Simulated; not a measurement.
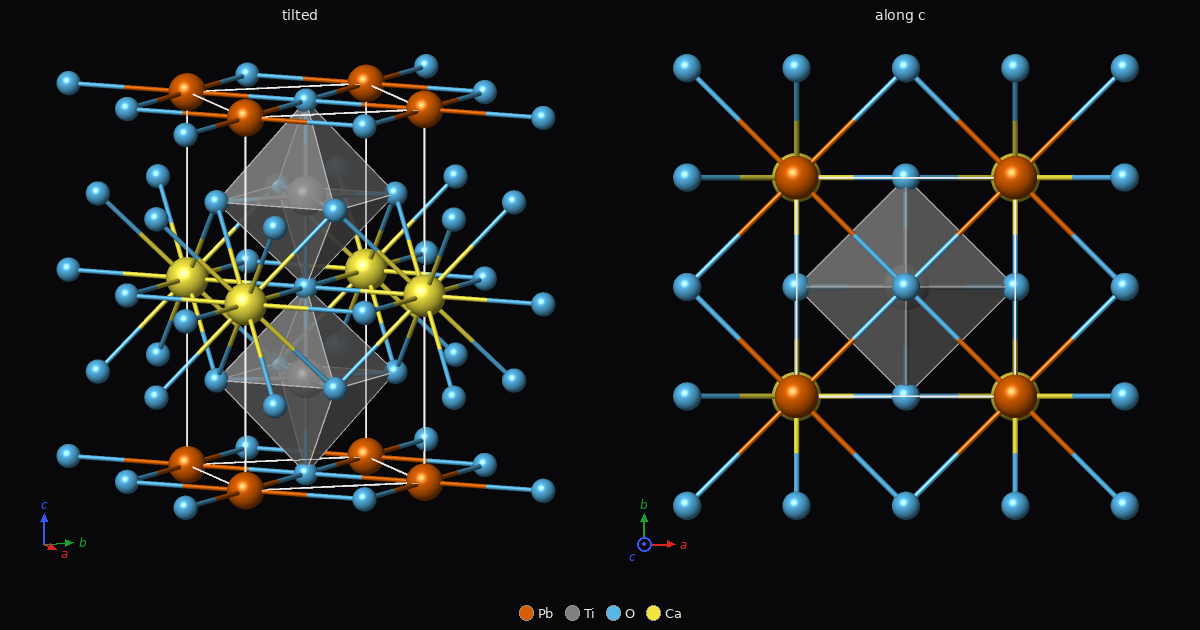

Polyhedral representation of a periodic structure, projected slightly off an axis and along the c axis. Lines trace the edges of the conventional unit cell. Some neighbours outside the box are added.

CaTi$_{2}$PbO$_{6}$, space group P4/mmm (No. 123), a = 3.892 Å, b = 3.892 Å, c = 7.795 Å, α = 90.00°, β = 90.00°, γ = 90.00°. The initial geometry was a structure type filled with these elements by a generator (whether the compound takes this form wasn't checked). Earlier steps of the study may have refined or changed the cell and positions. The program was used for an electronic-structure calculation on it.

This one geometry was computed with an electronic-structure code (DFT, plane waves, PAW) at five levels of theory: PBE, PBE with spin-orbit coupling, HSE06, r2SCAN and PBE0. It was relaxed beforehand with r2SCAN.

Which level gives the highest pressure at this volume, and what does that say about its equilibrium volume?

Highest: PBE (4.3 GPa) and PBE with spin-orbit coupling (4.3 GPa), which points to the largest equilibrium volume. Lowest, with the smallest volume: HSE06 (-1.6 GPa) and PBE0 (-1.7 GPa). Levels within 0.5 GPa of each other can't be told apart.

How does the band gap change with the level of theory?

PBE with spin-orbit coupling: a gap of 1.95 eV, indirect; PBE: a gap of 1.96 eV, indirect; r2SCAN: a gap of 2.33 eV, indirect; HSE06: a gap of 3.29 eV, indirect; PBE0: a gap of 4.01 eV, indirect.

Collect the results in a table.

| level | cutoff (eV) | k-mesh of the run's cell | gap (eV) | pressure (GPa) |
| --- | --- | --- | --- | --- |
| PBE | 420 | 6×6×4 | 1.96 | 4.3 |
| PBE with spin-orbit coupling | 420 | 6×6×4 | 1.95 | 4.3 |
| HSE06 | 420 | 4×4×2 | 3.29 | -1.6 |
| r2SCAN | 500 | 6×6×4 | 2.33 | 0.0 |
| PBE0 | 420 | 4×4×2 | 4.01 | -1.7 |

Gaps are taken on the k-mesh, the band path or extra points of each run.

Timing: 5 timed runs behind this (inputs of 10 atoms) took 8.2 to 78 s of wall time each (median 58 s), on 4 threads of Arm Neoverse V1. Of these: PBE band structure, 8.2 s; r2SCAN single point, 10 s; PBE0 single point, 66 s; HSE06 single point, 78 s. Launch command: `dft run input.yaml --threads 4 --pin off --max-ram 6451MiB --backend cpu --events-out ev --progress --plain --runs-dir out`. The times give a sense of scale, and aren't a controlled comparison. The hosts were shared, so the times are rough. The program was a development build.
